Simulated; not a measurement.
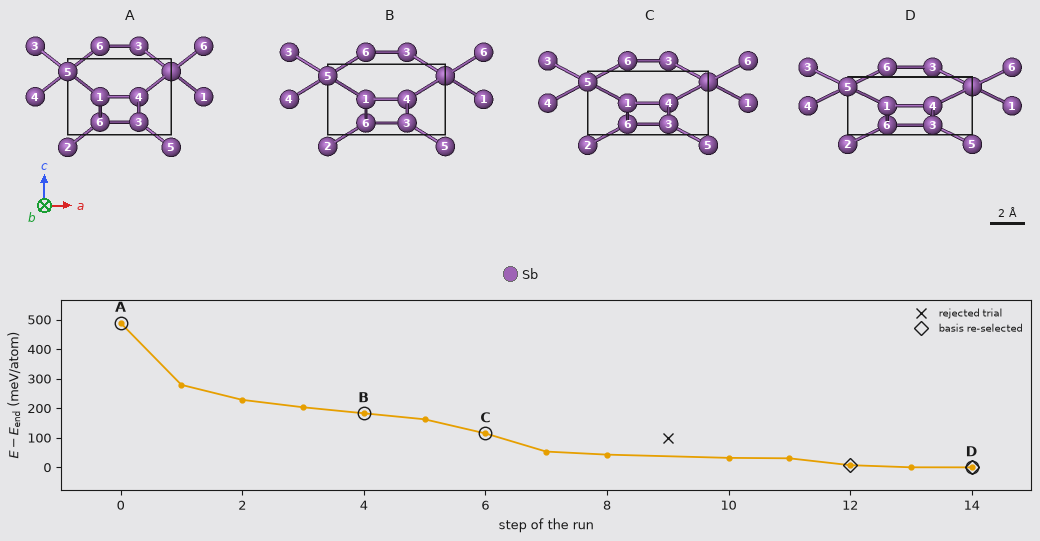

Frames of a relaxation of a crystal of Sb (a generated structure, set up in P6_422) (coarse preliminary run), marked on the history of the run. The picture is a ball-and-stick view of the cell of the calculation, seen along the b axis.

The calculation used an electronic-structure code, DFT PBE, scalar-relativistic, plane waves, PAW.

Input
```yaml
crystal:
  lattice:
    - [7.08774129, 0.0, 0.0]
    - [-3.54387064, 6.13816401, 0.0]
    - [0.0, 0.0, 4.49752593]
  atoms:
    - { symbol: Sb, position: [0.31277466, 0.0, 0.5] }
    - { symbol: Sb, position: [0.0, 0.31277466, 0.83333333] }
    - { symbol: Sb, position: [0.68722534, 0.68722534, 0.16666667] }
    - { symbol: Sb, position: [0.68722534, 0.0, 0.5] }
    - { symbol: Sb, position: [0.0, 0.68722534, 0.83333333] }
    - { symbol: Sb, position: [0.31277466, 0.31277466, 0.16666667] }
basis:
  ecutwfc: 420
kpoints:
  mp_grid: { grid: [3, 3, 4] }
hamiltonian:
  xc: pbe
scf:
  occupations: { method: gaussian, width: 0.1 }
  lower_state_search: "off"
output:
  forces: true
  stress: true
  eigenvalues: true
relax:
  adjacent_minimum: "off"
  f_tol: 0.04
  max_steps: 70
  cell: { stress_tol: 0.4 }
```

Launched with:
```bash
dft run input.yaml --threads 1 --pin off --max-ram 2560MiB --backend cpu --events-out ev --progress --plain --runs-dir out
```

Question: Describe the path.

Answer: The energy falls by 489 meV per atom in 11 accepted moves (14 points after the start). Largest force component: 0.017 eV/Å at the start, 0.0015 eV/Å at the end. Pressure: 11.67 GPa at the start and 0.03 GPa at the end. The line search rejected the trial step at point 9 of the run, counted from 0. At 2 points the geometry stayed and the basis and grid were re-selected for the new cell (energy shift of 23.2 meV per atom at most each time). The largest moves relative to the cell, 0.046 Å, are those of Sb1, Sb2, Sb3, Sb4, Sb5 and Sb6. Sb6 goes along [1 1 0]. The drawn cell changes as follows: a = b 7.088 → 8.538 Å (+20.5 %), c 4.498 → 3.425 Å (−23.8 %); the volume changes by +10.5 %. Some distances before and after: Sb1–Sb4 2.654 → 3.105 Å, Sb1–Sb5 2.676 → 2.947 Å. Among the angles between lasting bonds that change: Sb5–Sb1–Sb6 131.1° → 125.1°, Sb4–Sb1–Sb5 114.5° → 117.4°. The space group stays P6_422 (No. 181). The run took 5.2 min on 1 thread of Intel(R) Xeon(R) Processor @ 2.50GHz (Skylake/Cascade Lake), on a shared host, peak memory 0.45 GiB. Energy changes below include the shifts from bases selected anew. From step 0 to 4: Sb atoms move most (0.10 Å), volume +20.3 %, energy −306 meV per atom. From step 4 to 6: Sb atoms move most (0.04 Å), volume −5.7 %, energy −68.1 meV per atom. From step 6 to 14: Sb atoms move most (0.10 Å), volume −2.6 %, energy −115 meV per atom.
